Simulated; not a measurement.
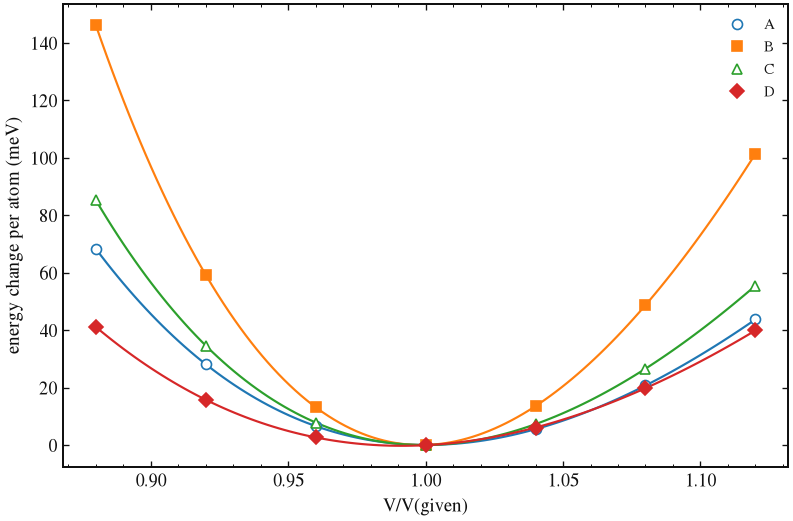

The plot gives the computed energy change per atom against V/V(given), with one curve for each element, for Al, Ge, Mn and Sc (all in space group Pm-3m (No. 221)). The labels are replaced by letters.

Method: plane-wave DFT, scalar-relativistic PAW made under PBE with cores redone for the functional, no dispersion; the given relaxed cell is scaled uniformly, energy at zero smearing counts from the unscaled cell, pressure at the given Fermi-Dirac smearing is positive in compression. Level: r2SCAN, no spin polarisation.

- wave cutoff: 500 eV
- smearing width: 0.1 eV

### Which letter stands for which compound?

A: Al; B: Mn; C: Ge; D: Sc.

Limits of the calculation: held non-magnetic: a magnetic state may lie lower (Mn).

Timing: 28 timed runs behind this (r2SCAN equation of state) needed 2.4 to 9.2 s of wall time each (median 5.1 s), on one thread of Intel Xeon Platinum 8259CL (Skylake/Cascade Lake). The hosts were shared with other jobs. The program was a development build.
